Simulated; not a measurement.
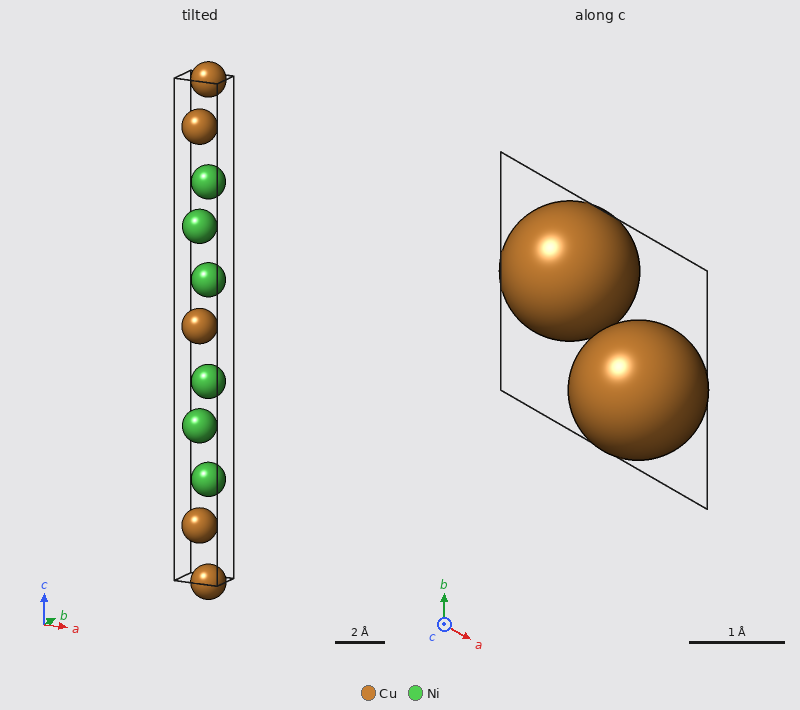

View slightly off an axis and along the c axis, drawn as a spheres-only model. Atoms at the boundary of the conventional unit cell (the box) are drawn once for each face, edge or corner they touch. Cell: a = 2.51 Å, b = 2.51 Å, c = 20.75 Å, α = 90.00°, β = 90.00°, γ = 120.00°.

The initial geometry was a structure type filled with these elements by a generator (whether the compound takes this form wasn't checked). Earlier steps of the study, as a rule a relaxation of our own, may have changed the cell and positions, so they can lie some per cent off the listed ones. It went into a calculation with the program.

Notes on the structure:

Answer. Its composition is Cu₂Ni₃. It takes space group P-6m2 (No. 187) on a primitive hexagonal lattice. One cell contains 4 Cu, 6 Ni, 10 atoms in all. Cu takes three kinds of site: 1d with six Cu and six Ni in an anticuboctahedral arrangement (about 2.5 Å to Cu, 2.5 Å to Ni); 2h with nine Cu and three Ni in an anticuboctahedral arrangement (about 2.5 to 2.6 Å to Cu, 2.5 Å to Ni); 1e with twelve Cu in an anticuboctahedral arrangement at about 2.5 to 2.6 Å. Ni takes three kinds of site: 2h with twelve Ni in an anticuboctahedral arrangement at about 2.5 Å; 2i with nine Ni and three Cu in an anticuboctahedral arrangement (about 2.5 Å to Ni, 2.5 Å to Cu); 2i with nine Ni and three Cu in an anticuboctahedral arrangement (about 2.5 Å to Ni, 2.5 Å to Cu).

Level of theory and settings: unnamed code, DFT PBE, scalar-relativistic, plane waves, PAW, a plane-wave cutoff of 420 eV, an 18×18×2 grid in reciprocal space, Gaussian smearing of 0.1 eV, collinear spins.

Which atoms carry magnetic moments in this run, and how do they order?

Answer. The state reached is antiferromagnetic. Sizes: Ni 0.5 to 0.7 μB; net moment 0.0 μB in the run's cell of 10 atoms.

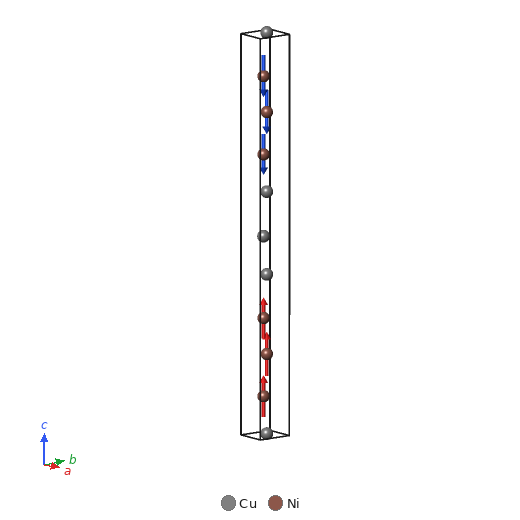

Site moments above 0.25 μB as arrows, small induced ones on non-metal atoms left out (red along the largest or up, blue against, purple across). The run's cell of 10 atoms is drawn, so axes and origin can differ from the first picture.

Does it come out as a metal, or with a gap?

Answer. No gap: in this calculation bands cross the Fermi level.

What charge does Bader's analysis assign to each element?

Answer. Cu +0.02 e; Ni -0.03 to +0.01 e.

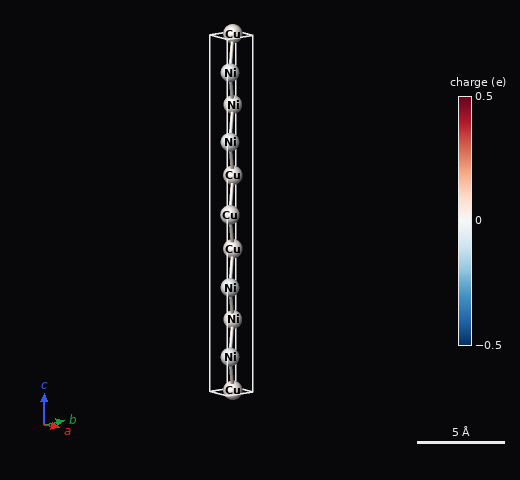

The atoms coloured by those charges. The run's cell of 10 atoms is drawn, so axes and origin can differ from the first picture.

Is this an equilibrium geometry for the method given?

Answer. Yes. All forces vanish to within 0.01 eV/Å. The pressure is 0.0 GPa, close to zero.
